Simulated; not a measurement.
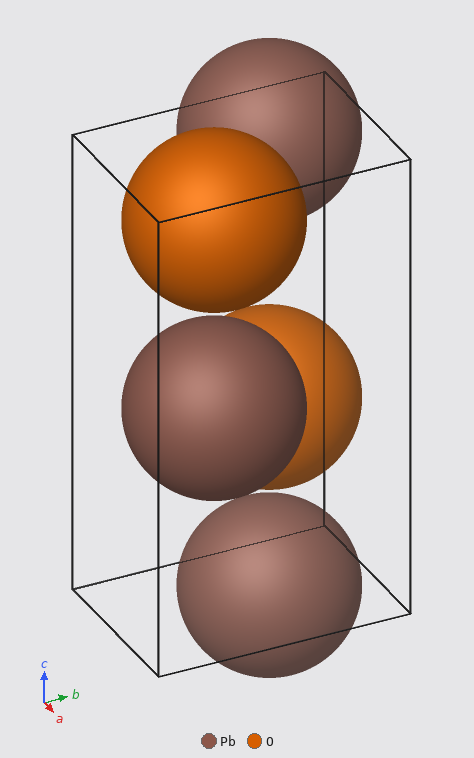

Structure drawing (space-filling), viewed slightly off an axis. The lines enclose the conventional unit cell; boundary atoms appear with their images.

PbO, space group P6_3mc (No. 186), a = 4.197 Å, b = 4.197 Å, c = 5.622 Å, α = 90.00°, β = 90.00°, γ = 120.00°. Its origin is a structure type filled with these elements by a generator (whether the compound takes this form wasn't checked). Earlier steps of the study, as a rule a relaxation of our own, may have changed the cell and positions, so they can lie some per cent off the listed ones. An electronic-structure calculation with the program was run on it.

This one geometry was computed with an electronic-structure code (DFT, plane waves, PAW) at six levels of theory: dielectric-dependent PBE0 (fraction 1/eps_inf of PBE), HSE06, PBE0, PBE, r2SCAN and LDA. It was relaxed beforehand with r2SCAN.

Q: Which level gives the highest pressure at this volume, and what does that say about its equilibrium volume?

A: Highest: PBE (2.4 GPa), which points to the largest equilibrium volume. Lowest, with the smallest volume: LDA (-3.5 GPa). Levels within 0.5 GPa of each other can't be told apart.

Q: How does the band gap change with the level of theory?

A: LDA: a gap of 1.75 eV, indirect; PBE: a gap of 1.79 eV, indirect; r2SCAN: a gap of 1.95 eV, indirect; HSE06: a gap of 2.42 eV, indirect; dielectric-dependent PBE0 (fraction 1/eps_inf of PBE): a gap of 2.50 eV, indirect; PBE0: a gap of 3.08 eV, indirect.

Q: Collect the results in a table.

A:
| level | cutoff (eV) | k-mesh of the run's cell | gap (eV) | pressure (GPa) |
| --- | --- | --- | --- | --- |
| dielectric-dependent PBE0 (fraction 1/eps_inf of PBE) | 420 | 6×6×4 | 2.50 | 1.2 |
| HSE06 | 420 | 6×6×4 | 2.42 | 0.2 |
| PBE0 | 420 | 6×6×4 | 3.08 | 0.2 |
| PBE | 420 | 12×12×4 | 1.79 | 2.4 |
| r2SCAN | 500 | 12×12×4 | 1.95 | 0.0 |
| LDA | 420 | 12×12×4 | 1.75 | -3.5 |

Gaps are taken on the k-mesh or band path of each run.

Run times: 6 timed runs behind this (inputs of 4 atoms) took 14 s to 7.6 min of wall time each (median 2.4 min), on 2 threads of Arm Neoverse N1. For example: LDA single point, 14 s; PBE band structure, 19 s; r2SCAN single point, 34 s; HSE06 single point, 4.1 min; PBE0 single point, 4.2 min. Launch command: `dft run input.yaml --threads 2 --pin off --max-ram 2211MiB --backend cpu --events-out ev --progress --plain --runs-dir out`. This isn't a like-for-like benchmark. The hosts were shared, and the program was a development build.
